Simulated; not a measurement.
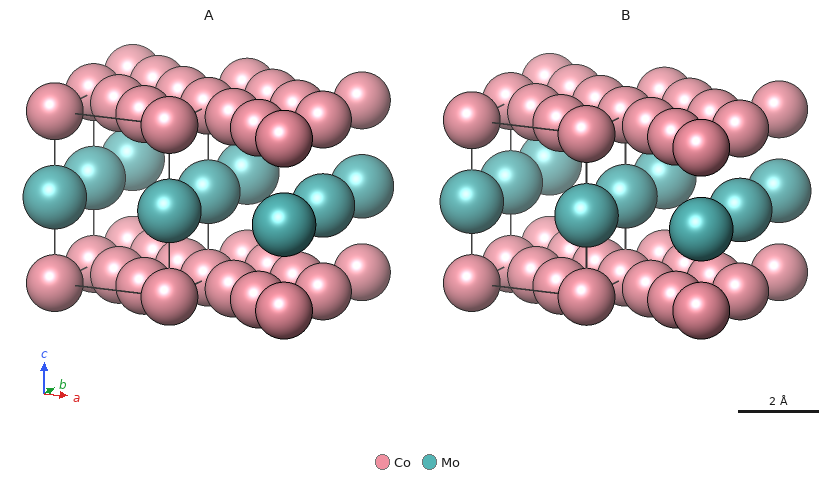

Two geometries of a crystal of Co3Mo (a generated structure, set up in P6/mmm) (coarse preliminary run), drawn at one scale. One is the start of a relaxation, the other its converged end. A spheres-only model of the cell of the calculation, repeated 2 × 2 × 1 with one cell outlined, seen slightly off an axis.

Theory: DFT PBE, scalar-relativistic, plane waves, PAW. (plane-wave cutoff 420 eV; k-point mesh 6 × 6 × 4; occupations gaussian; smearing width 0.1 eV; collinear spin; cell and atoms relaxed; force threshold 0.04 eV/Å; at most 70 steps)

**Which geometry has the lower energy?**

Structure A is the relaxed one. Over 3 accepted moves (4 points after the start) the energy falls by 59.7 meV per atom. All forces vanish by symmetry, so only the cell relaxes. The pressure goes from 9.32 to 0.12 GPa. At 1 point the geometry stayed and the basis and grid were re-selected for the new cell (energy shift of 1.3 meV per atom at most each time). The atoms keep their places relative to the cell (all moves are under 0.005 Å). The volume changes by +5.3 %, with a = b 4.022 → 4.019 Å (−0.1 %), c 4.132 → 4.360 Å (+5.5 %). Near-neighbour distances that change, for instance: Co–Mo 2.066 → 2.180 Å. The space group stays P6/mmm (No. 191). The run may lie on a higher electronic state than the lowest, so the end point isn't shown to be the ground-state structure.

Limits of the set-up: the k-point mesh may be coarse for a cell with partly filled bands.

Time and hardware: a run of the PBE cell relaxation behind this (4 atoms in its input) needed 2.5 min of wall time on one thread of Intel Xeon at 2.5 GHz (Skylake/Cascade Lake), with a peak memory of 0.44 GiB. The command was `dft run input.yaml --threads 1 --pin off --max-ram 2560MiB --backend cpu --events-out ev --progress --plain --runs-dir out`. The host was shared with other jobs. The program was a development build.
